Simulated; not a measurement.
PtSe2: geometry relaxation (part 1 of 2)

- system: PtSe2 (P1, 6 atoms in the cell)
- method: DFT, PBEsol, plane waves, PAW, no spin polarisation

The structure was built on a prototype by a generator.

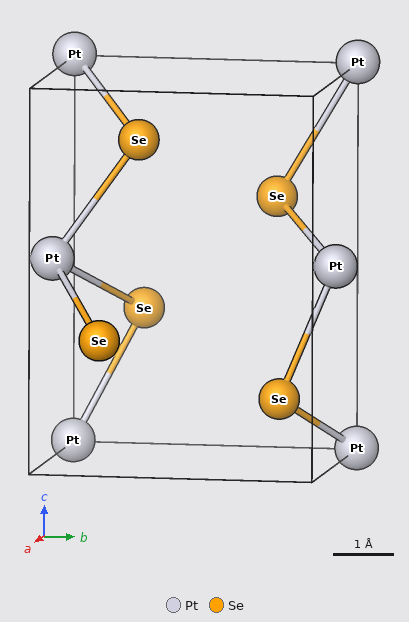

The structure as given in the input (ball-and-stick view of the cell of the calculation, set on other vectors, seen slightly off an axis).

Summary:

| quantity | value |
| --- | --- |
| outcome | converged |
| space group (tolerance 0.01 Å) | P1 (1) → P-3m1 (164) |
| electrons treated | 100 |
| free energy | −46466.9442 eV |
| Fermi energy | 13.465 eV |
| pressure | 0.00 GPa |
| final volume | 119.20 Å³ |
| largest force (length of the vector) at the end | 0.005 eV/Å |
| final cell | a = 3.761 Å, b = 7.518 Å, c = 4.869 Å, α = 90.00°, β = 90.02°, γ = 120.01° |
| hardware | 2 threads of AMD EPYC (Zen 5), 32 GiB of memory available, shared host |
| wall time | 44 s (CPU time 87 s) |
| peak memory | 0.7 GiB |

Spin–orbit coupling is left out, which matters for Pt.

Input:
```yaml
crystal:
  lattice:
    - [3.7663487017, 0.031441589, 0.0504821137]
    - [-3.7118902721, 6.5204711122, -0.054224222]
    - [0.0655438411, -0.0028051112, 4.8378483512]
  atoms:
    - { symbol: Pt, position: [-0.092667378, 0.0128577658, 0.0155920763] }
    - { symbol: Se, position: [0.3781878364, 0.3487181842, 0.2428598549] }
    - { symbol: Se, position: [0.6650636671, 0.1695997278, 0.8050793006] }
    - { symbol: Pt, position: [0.0242105189, 0.5160981332, 0.0010011611] }
    - { symbol: Se, position: [0.3418675655, 0.8293323727, 0.3038939223] }
    - { symbol: Se, position: [0.578074361, 0.6564697295, 0.7280232502] }
kpoints:
  mp_grid: { grid: [6, 6, 4] }
hamiltonian:
  xc: pbesol
scf:
  occupations: { method: fermi_dirac, width: 0.05 }
relax:
  f_tol: 0.01
  cell: {}
  max_steps: 120
```

Launch command:
```bash
dft run input.yaml --threads 2 --pin off --max-ram 2211MiB --backend cpu --events-out ev --progress --plain --runs-dir out
```

What the program printed:
```
Engine: dft, x86_64-unknown-linux-gnu
Pseudopotentials: kind: paw
Pseudopotential: Pt, paw, valence charge 18, recommended cutoff 420 eV (normal), Pt.paw
Pseudopotential: Se, paw, valence charge 16, recommended cutoff 420 eV (normal), Se.paw
Functional definition: PBEsol
  exchange = pbesol_x
  correlation = pbesol_c
Crystal: 6 atoms, lattice volume = 119.353 Å³
Basis set: ecut = 420 eV, 2341 PW (Γ), exchange–correlation on 54×108×72 points (8 copies of the dense FFT grid, shifted against one another)
Bands: 60, of which v1, the nominal top of the filled ones, is band 50 counted from 1 (49 counted from 0)
Symmetry: 1 space group operations
Space group: P1 (ITA 1), of the structure as read, at distance tolerance 4.9e-5 Å
k-points: 76 of 144 (time reversal used)
Non-local potential: Pt, projectors of the file, l = 0: 3, l = 1: 2, l = 2: 2, l = 3: 1
Non-local potential: Se, projectors of the file, l = 0: 2, l = 1: 2, l = 2: 3, l = 3: 1
PAW form: soft (Blöchl's): semilocal exchange-correlation on the pseudo side does not see the compensation charge
PAW frozen core: Pt, regenerated for the run's functional, and the local potential with it (the file was generated under x = pbe(κ = 0.804, μ = 0.2195149727645171), c = pbe(β = 0.06672455060314922))
PAW frozen core: Se, regenerated for the run's functional, and the local potential with it (the file was generated under x = pbe(κ = 0.804, μ = 0.2195149727645171), c = pbe(β = 0.06672455060314922))
PAW one-centre angular grid: Pt, 590 points (default); XC on 64 Gauss nodes
PAW one-centre angular grid: Se, 590 points (default); XC on 64 Gauss nodes
Initial density: superposition of atomic densities (neutral atoms: chi_scale 0, normalization atom), corrected by the library's trained network
Initial wavefunctions: pseudopotential atomic-orbital guess
Functional: x = pbesol(κ = 0.804, μ = 0.12345679012345678), c = pbesol(β = 0.046)
SCF iter   1: F=—  HF=-46464.212982 eV  |F-HF|=—  |Δ(HF+E_count)|=         —  Δρ=5.05e-3  dr2=2.52e-2  ethr=1.77e-3  ⟨swp⟩=6.0  Hψ=16316  notcnv=0  defer=7
preconditioner: auto → LDOS  [metal: Δε(μ)=0.016 eV  Ē_g=10.231 eV  σ=0.050 eV  W_gap=0.08  n_scr=38 (ndim 8)  ℏωp=22.5 eV  f_vac=0.035  D(μ)=2.22/eV (n_scr^D=10)  β→1.0]
SCF iter   2: F=—  HF=-46464.211841 eV  |F-HF|=—  |Δ(HF+E_count)|=   1.14e-3  Δρ=2.40e-3  dr2=9.54e-3  ethr=2.52e-5  ⟨swp⟩=2.0  Hψ=9455  notcnv=0  defer=197
SCF iter   3: F=—  HF=-46464.207445 eV  |F-HF|=—  |Δ(HF+E_count)|=   4.40e-3  Δρ=5.53e-4  dr2=6.83e-4  ethr=9.54e-6  ⟨swp⟩=2.0  Hψ=8343  notcnv=0  defer=197
SCF iter   4: F=—  HF=-46464.207278 eV  |F-HF|=—  |Δ(HF+E_count)|=   1.67e-4  Δρ=1.47e-4  dr2=4.04e-5  ethr=6.83e-7  ⟨swp⟩=2.2  Hψ=6667  notcnv=0  defer=197
SCF iter   5: F=—  HF=-46464.207280 eV  |F-HF|=—  |Δ(HF+E_count)|=   2.52e-6  Δρ=4.29e-5  dr2=3.49e-6  ethr=4.04e-8  ⟨swp⟩=2.0  Hψ=6953  notcnv=0  defer=197
SCF iter   6: F=—  HF=-46464.207280 eV  |F-HF|=—  |Δ(HF+E_count)|=   6.86e-8  Δρ=1.31e-5  dr2=1.75e-7  ethr=3.49e-9  ⟨swp⟩=2.0  Hψ=5786  notcnv=0  defer=197
SCF iter   7: F=-46464.207280 eV  HF=-46464.207280 eV  |F-HF|=2.22e-9  |Δ(HF+E_count)|=   9.02e-8  Δρ=3.74e-6  dr2=1.65e-8  ethr=1.00e-10  ⟨swp⟩=4.0  Hψ=15724  notcnv=0
SCF 1 converged in 7 iterations: F = -46464.207280 eV  dr2 = 1.65e-8
  greatest PAW one-centre occupation: 1.000 electrons in one spin orbital (limit 2), on the Se atom at site 2 (counted from 0), in its partial waves of l = 2
relax step   1: F+E_penalty+E_count = -46464.20728039 eV  Δ(F+E_penalty+E_count) = +0.000e0 eV  max|allowed force component| = 7.351e0 eV/Å  Δτ_max = 0.0000 Å  P = +13.035 GPa  Ω = 119.353 Å³  (7 SCF iters, dr2 threshold 1.00e-7 eV, accepted)
Crystal: 6 atoms, lattice volume = 121.426 Å³
Basis set: ecut = 420 eV, 2379 PW (Γ), exchange–correlation on 54×108×72 points (8 copies of the dense FFT grid, shifted against one another)
Initial density: handed on by an earlier stage of this run
Initial wavefunctions: those handed on with the density
iter 1 solved again at ethr=2.35e-4 eV; its pass at ethr=3.10e-3 eV (dr2=2.35e-1 eV) is discarded
SCF iter   1: F=—  HF=-46466.567221 eV  |F-HF|=—  |Δ(HF+E_count)|=         —  Δρ=2.40e-2  dr2=2.38e-1  ethr=2.35e-4  ⟨swp⟩=1.4  Hψ=20016  notcnv=0
preconditioner: auto → LDOS  [metal: Δε(μ)=0.018 eV  Ē_g=9.880 eV  σ=0.050 eV  W_gap=0.09  n_scr=38 (ndim 8)  ℏωp=22.4 eV  f_vac=0.021  D(μ)=1.96/eV (n_scr^D=10)  β→1.0]
SCF iter   2: F=—  HF=-46466.543806 eV  |F-HF|=—  |Δ(HF+E_count)|=   2.34e-2  Δρ=7.20e-3  dr2=8.84e-2  ethr=2.35e-4  ⟨swp⟩=3.1  Hψ=9762  notcnv=0
SCF iter   3: F=—  HF=-46466.518131 eV  |F-HF|=—  |Δ(HF+E_count)|=   2.57e-2  Δρ=1.73e-3  dr2=6.21e-3  ethr=8.84e-5  ⟨swp⟩=2.3  Hψ=8877  notcnv=0  defer=15
SCF iter   4: F=—  HF=-46466.516205 eV  |F-HF|=—  |Δ(HF+E_count)|=   1.93e-3  Δρ=3.54e-4  dr2=1.59e-4  ethr=6.21e-6  ⟨swp⟩=2.0  Hψ=6600  notcnv=0  defer=17
SCF iter   5: F=—  HF=-46466.516163 eV  |F-HF|=—  |Δ(HF+E_count)|=   4.28e-5  Δρ=8.29e-5  dr2=1.12e-5  ethr=1.59e-7  ⟨swp⟩=2.1  Hψ=6243  notcnv=0  defer=17
SCF iter   6: F=—  HF=-46466.516161 eV  |F-HF|=—  |Δ(HF+E_count)|=   1.21e-6  Δρ=2.58e-5  dr2=1.21e-6  ethr=1.12e-8  ⟨swp⟩=2.0  Hψ=6071  notcnv=0  defer=17
SCF iter   7: F=-46466.516161 eV  HF=-46466.516161 eV  |F-HF|=1.65e-9  |Δ(HF+E_count)|=   1.59e-7  Δρ=6.96e-6  dr2=3.60e-8  ethr=6.00e-10  ⟨swp⟩=4.0  Hψ=16077  notcnv=0
SCF 2 converged in 7 iterations: F = -46466.516161 eV  dr2 = 3.60e-8
  greatest PAW one-centre occupation: 1.000 electrons in one spin orbital (limit 2), on the Pt atom at site 3 (counted from 0), in its partial waves of l = 0
relax step   2: F+E_penalty+E_count = -46466.51616126 eV  Δ(F+E_penalty+E_count) = -2.309e0 eV  max|allowed force component| = 1.885e0 eV/Å  Δτ_max = 0.1906 Å  P = -2.243 GPa  Ω = 121.426 Å³  energy of the carried Pulay correction = -5.042e-4 eV  (7 SCF iters, dr2 threshold 6.00e-7 eV, accepted)
Crystal: 6 atoms, lattice volume = 117.583 Å³
Basis set: ecut = 420 eV, 2311 PW (Γ), exchange–correlation on 54×108×72 points (8 copies of the dense FFT grid, shifted against one another)
iter 1 solved again at ethr=1.78e-4 eV; its pass at ethr=3.10e-3 eV (dr2=1.78e-1 eV) is discarded
SCF iter   1: F=—  HF=-46466.965009 eV  |F-HF|=—  |Δ(HF+E_count)|=         —  Δρ=2.22e-2  dr2=1.79e-1  ethr=1.78e-4  ⟨swp⟩=1.5  Hψ=20249  notcnv=0
preconditioner: auto → LDOS  [metal: Δε(μ)=0.058 eV  Ē_g=10.139 eV  σ=0.050 eV  W_gap=0.27  n_scr=38 (ndim 8)  ℏωp=22.7 eV  f_vac=0.016  D(μ)=1.70/eV (n_scr^D=4)  β→1.0]
SCF iter   2: F=—  HF=-46466.942956 eV  |F-HF|=—  |Δ(HF+E_count)|=   2.21e-2  Δρ=4.77e-3  dr2=3.59e-2  ethr=1.78e-4  ⟨swp⟩=3.2  Hψ=7761  notcnv=0
SCF iter   3: F=—  HF=-46466.933950 eV  |F-HF|=—  |Δ(HF+E_count)|=   9.01e-3  Δρ=1.45e-3  dr2=5.00e-3  ethr=3.59e-5  ⟨swp⟩=2.1  Hψ=7037  notcnv=0  defer=2
SCF iter   4: F=—  HF=-46466.932552 eV  |F-HF|=—  |Δ(HF+E_count)|=   1.40e-3  Δρ=3.62e-4  dr2=2.45e-4  ethr=5.00e-6  ⟨swp⟩=2.0  Hψ=6131  notcnv=0  defer=2
SCF iter   5: F=—  HF=-46466.932489 eV  |F-HF|=—  |Δ(HF+E_count)|=   6.31e-5  Δρ=7.23e-5  dr2=6.17e-6  ethr=2.45e-7  ⟨swp⟩=2.0  Hψ=6372  notcnv=0  defer=2
SCF iter   6: F=-46466.932488 eV  HF=-46466.932488 eV  |F-HF|=1.61e-7  |Δ(HF+E_count)|=   7.72e-7  Δρ=2.24e-5  dr2=4.67e-7  ethr=6.00e-10  ⟨swp⟩=5.0  Hψ=20112  notcnv=0
SCF 3 converged in 6 iterations: F = -46466.932488 eV  dr2 = 4.67e-7
  greatest PAW one-centre occupation: 1.000 electrons in one spin orbital (limit 2), on the Pt atom at site 0 (counted from 0), in its partial waves of l = 0
relax step   3: F+E_penalty+E_count = -46466.93248786 eV  Δ(F+E_penalty+E_count) = -4.163e-1 eV  max|allowed force component| = 1.057e-1 eV/Å  Δτ_max = 0.1671 Å  P = +1.483 GPa  Ω = 117.583 Å³  energy of the carried Pulay correction = +4.375e-4 eV  (6 SCF iters, dr2 threshold 6.00e-7 eV, accepted)
Crystal: 6 atoms, lattice volume = 119.259 Å³
Basis set: ecut = 420 eV, 2321 PW (Γ), exchange–correlation on 54×108×72 points (8 copies of the dense FFT grid, shifted against one another)
iter 1 solved again at ethr=1.98e-6 eV; its pass at ethr=3.10e-3 eV (dr2=1.98e-3 eV) is discarded
SCF iter   1: F=—  HF=-46466.944580 eV  |F-HF|=—  |Δ(HF+E_count)|=         —  Δρ=2.09e-3  dr2=2.13e-3  ethr=1.98e-6  ⟨swp⟩=2.9  Hψ=22934  notcnv=0
preconditioner: auto → LDOS  [metal: Δε(μ)=0.054 eV  Ē_g=10.066 eV  σ=0.050 eV  W_gap=0.26  n_scr=38 (ndim 8)  ℏωp=22.6 eV  f_vac=0.022  D(μ)=1.75/eV (n_scr^D=8)  β→1.0]
SCF iter   2: F=—  HF=-46466.944412 eV  |F-HF|=—  |Δ(HF+E_count)|=   1.68e-4  Δρ=6.03e-4  dr2=6.44e-4  ethr=1.98e-6  ⟨swp⟩=2.0  Hψ=7076  notcnv=0
SCF iter   3: F=—  HF=-46466.944197 eV  |F-HF|=—  |Δ(HF+E_count)|=   2.15e-4  Δρ=1.68e-4  dr2=6.49e-5  ethr=6.44e-7  ⟨swp⟩=2.0  Hψ=7174  notcnv=0
SCF iter   4: F=—  HF=-46466.944186 eV  |F-HF|=—  |Δ(HF+E_count)|=   1.14e-5  Δρ=3.39e-5  dr2=1.52e-6  ethr=6.49e-8  ⟨swp⟩=2.0  Hψ=6010  notcnv=0
SCF iter   5: F=-46466.944186 eV  HF=-46466.944186 eV  |F-HF|=5.28e-8  |Δ(HF+E_count)|=   3.74e-7  Δρ=6.98e-6  dr2=9.15e-8  ethr=6.00e-10  ⟨swp⟩=4.3  Hψ=16418  notcnv=0
SCF 4 converged in 5 iterations: F = -46466.944186 eV  dr2 = 9.15e-8
relax step   4: F+E_penalty+E_count = -46466.94418559 eV  Δ(F+E_penalty+E_count) = -1.170e-2 eV  max|allowed force component| = 1.494e-2 eV/Å  Δτ_max = 0.0210 Å  P = -0.104 GPa  Ω = 119.259 Å³  energy of the carried Pulay correction = +2.299e-5 eV  (5 SCF iters, dr2 threshold 6.00e-7 eV, accepted)
Crystal: 6 atoms, lattice volume = 119.198 Å³
iter 1 solved again at ethr=4.42e-8 eV; its pass at ethr=3.10e-3 eV (dr2=4.42e-5 eV) is discarded
SCF iter   1: F=—  HF=-46466.944278 eV  |F-HF|=—  |Δ(HF+E_count)|=         —  Δρ=2.71e-4  dr2=3.59e-5  ethr=4.42e-8  ⟨swp⟩=3.0  Hψ=19259  notcnv=0
preconditioner: auto → LDOS  [metal: Δε(μ)=0.058 eV  Ē_g=10.071 eV  σ=0.050 eV  W_gap=0.28  n_scr=38 (ndim 8)  ℏωp=22.6 eV  f_vac=0.021  D(μ)=1.74/eV (n_scr^D=8)  β→1.0]
SCF iter   2: F=—  HF=-46466.944282 eV  |F-HF|=—  |Δ(HF+E_count)|=   4.19e-6  Δρ=7.47e-5  dr2=1.20e-5  ethr=3.59e-8  ⟨swp⟩=2.0  Hψ=6237  notcnv=0
SCF iter   3: F=—  HF=-46466.944279 eV  |F-HF|=—  |Δ(HF+E_count)|=   2.64e-6  Δρ=2.07e-5  dr2=1.22e-6  ethr=1.20e-8  ⟨swp⟩=2.8  Hψ=8154  notcnv=0
SCF iter   4: F=-46466.944279 eV  HF=-46466.944279 eV  |F-HF|=2.64e-8  |Δ(HF+E_count)|=   2.99e-7  Δρ=4.86e-6  dr2=3.32e-8  ethr=7.38e-11  ⟨swp⟩=3.9  Hψ=19292  notcnv=0
SCF 5 converged in 4 iterations: F = -46466.944279 eV  dr2 = 3.32e-8
relax step   5: F+E_penalty+E_count = -46466.94427874 eV  Δ(F+E_penalty+E_count) = -9.315e-5 eV  max|allowed force component| = 3.474e-3 eV/Å  Δτ_max = 0.0022 Å  P = +0.010 GPa  Ω = 119.198 Å³  energy of the carried Pulay correction = +3.797e-5 eV  (4 SCF iters, dr2 threshold 7.38e-8 eV, accepted)
Initial wavefunctions: pseudopotential atomic-orbital guess (no wavefunctions were taken with the density)
iter 1 solved again at ethr=1.03e-7 eV; its pass at ethr=3.10e-3 eV (dr2=1.03e-4 eV) is discarded
SCF iter   1: F=—  HF=-46466.943830 eV  |F-HF|=—  |Δ(HF+E_count)|=         —  Δρ=2.88e-4  dr2=2.26e-6  ethr=1.03e-7  ⟨swp⟩=3.0  Hψ=26172  notcnv=0
preconditioner: auto → LDOS  [metal: Δε(μ)=0.058 eV  Ē_g=10.072 eV  σ=0.050 eV  W_gap=0.28  n_scr=38 (ndim 8)  ℏωp=22.6 eV  f_vac=0.021  D(μ)=1.74/eV (n_scr^D=8)  β→1.0]
SCF iter   2: F=—  HF=-46466.944236 eV  |F-HF|=—  |Δ(HF+E_count)|=   4.05e-4  Δρ=7.96e-6  dr2=7.25e-8  ethr=2.26e-9  ⟨swp⟩=2.0  Hψ=6468  notcnv=0
SCF iter   3: F=—  HF=-46466.944236 eV  |F-HF|=—  |Δ(HF+E_count)|=   2.93e-9  Δρ=5.34e-6  dr2=8.55e-8  ethr=7.25e-11  ⟨swp⟩=2.0  Hψ=8365  notcnv=0
SCF iter   4: F=—  HF=-46466.944235 eV  |F-HF|=—  |Δ(HF+E_count)|=   2.33e-8  Δρ=1.38e-6  dr2=5.65e-9  ethr=7.25e-11  ⟨swp⟩=2.2  Hψ=6598  notcnv=0
SCF iter   5: F=—  HF=-46466.944235 eV  |F-HF|=—  |Δ(HF+E_count)|=   1.36e-9  Δρ=1.96e-7  dr2=6.30e-11  ethr=5.65e-12  ⟨swp⟩=2.0  Hψ=5930  notcnv=0
SCF iter   6: F=-46466.944235 eV  HF=-46466.944235 eV  |F-HF|=1.46e-11  |Δ(HF+E_count)|=  1.46e-11  Δρ=5.70e-8  dr2=4.05e-12  ethr=1.00e-12  ⟨swp⟩=4.0  Hψ=15374  notcnv=0
SCF 6 converged in 6 iterations: F = -46466.944235 eV  dr2 = 4.05e-12
relax step   6: F+E_penalty+E_count = -46466.94423548 eV  Δ(F+E_penalty+E_count) = +4.326e-5 eV  max|allowed force component| = 3.483e-3 eV/Å  Δτ_max = 0.0000 Å  P = +0.003 GPa  Ω = 119.198 Å³  stress off target by 3.67e-2 GPa  SCF on the basis re-selected at this cell (its energy is not comparable with the rows above)  (6 SCF iters)
```
